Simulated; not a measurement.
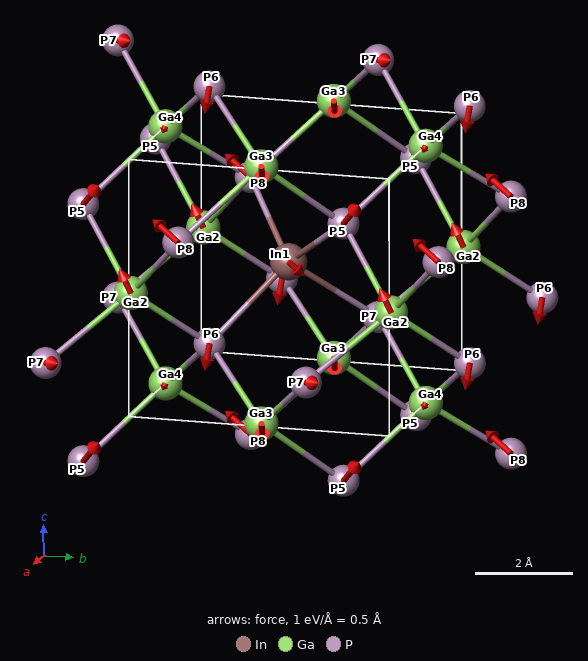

Starting geometry of a crystal of InGa3P4 (a generated structure, set up in P1) (coarse preliminary run) with the computed forces as red arrows. The picture is a ball-and-stick view of the cell of the calculation, seen slightly off an axis.

Computed with DFT PBE, scalar-relativistic, plane waves, PAW.

The input:
```yaml
crystal:
  lattice:
    - [5.501612772, 0.0133021092, 0.00413837]
    - [0.0133021092, 5.6205887136, -0.0020734806]
    - [0.00413837, -0.0020734806, 5.519626432]
  atoms:
    - { symbol: In, position: [0.5118210138, 0.4782556628, 0.513920672] }
    - { symbol: Ga, position: [-0.0045336187, 0.0063212868, 0.4799551456] }
    - { symbol: Ga, position: [0.0126571031, 0.5132653334, 0.0149380769] }
    - { symbol: Ga, position: [0.4913026787, -0.0006473707, -0.0007818652] }
    - { symbol: P, position: [0.7480136475, 0.755065806, 0.7435188087] }
    - { symbol: P, position: [0.7588985597, 0.2432051941, 0.2403444657] }
    - { symbol: P, position: [0.2451755389, 0.7487360296, 0.2515878] }
    - { symbol: P, position: [0.236665077, 0.255798058, 0.7565168963] }
basis:
  ecutwfc: 420
kpoints:
  mp_grid: { grid: [4, 4, 4] }
hamiltonian:
  xc: pbe
scf:
  occupations: { method: gaussian, width: 0.1 }
  lower_state_search: "off"
output:
  forces: true
  stress: true
  eigenvalues: true
relax:
  adjacent_minimum: "off"
  f_tol: 0.025
  max_steps: 60
  cell: { stress_tol: 0.25 }
```

Run as
```bash
dft run input.yaml --threads 4 --pin off --max-ram 8192MiB --backend cpu --events-out ev --progress --plain --runs-dir out
```

Question: What follows when this structure is relaxed?

Answer: It isn't relaxed: the largest force vector, on P5, is 1.90 eV/Å. The final displacements follow the starting forces only in part (cosine between the two patterns 0.74). Over 3 accepted moves (4 points after the start) the energy falls by 60.5 meV per atom. Largest force component: 1.3 eV/Å at the start, 0.0014 eV/Å at the end. The pressure goes from 4.01 to 0.00 GPa. The SCF was repeated once at an unchanged geometry on a basis and grid sized afresh for the cell, which shifted the energy by 0.2 meV per atom at most. In1 moves most relative to the cell: 0.16 Å along [−1 2 −1]. By element the largest moves are In 0.16 Å, Ga 0.13 Å, P 0.12 Å. Cell: a 5.502 → 5.620 Å (+2.2 %), b 5.621 → 5.620 Å (0.0 %), c 5.520 → 5.620 Å (+1.8 %), γ 89.7° → 90.0°. Volume +4.0 %. Among the contacts that change: In1–P8 2.380 → 2.531 Å, Ga3–P7 2.261 → 2.403 Å, In1–P5 2.395 → 2.531 Å, Ga2–P6 2.282 → 2.403 Å. Among the angles between lasting bonds that change: P6–Ga2–P7 112.2° → 105.1°, P5–In1–P7 103.0° → 109.5°, P5–Ga3–P7 111.1° → 105.1°. The space group (tolerance 0.01 Å) goes from P1 (No. 1) to P-43m (No. 215). The run took 45 s on 4 threads of Arm Neoverse V2 (shared host), peak memory 0.59 GiB.
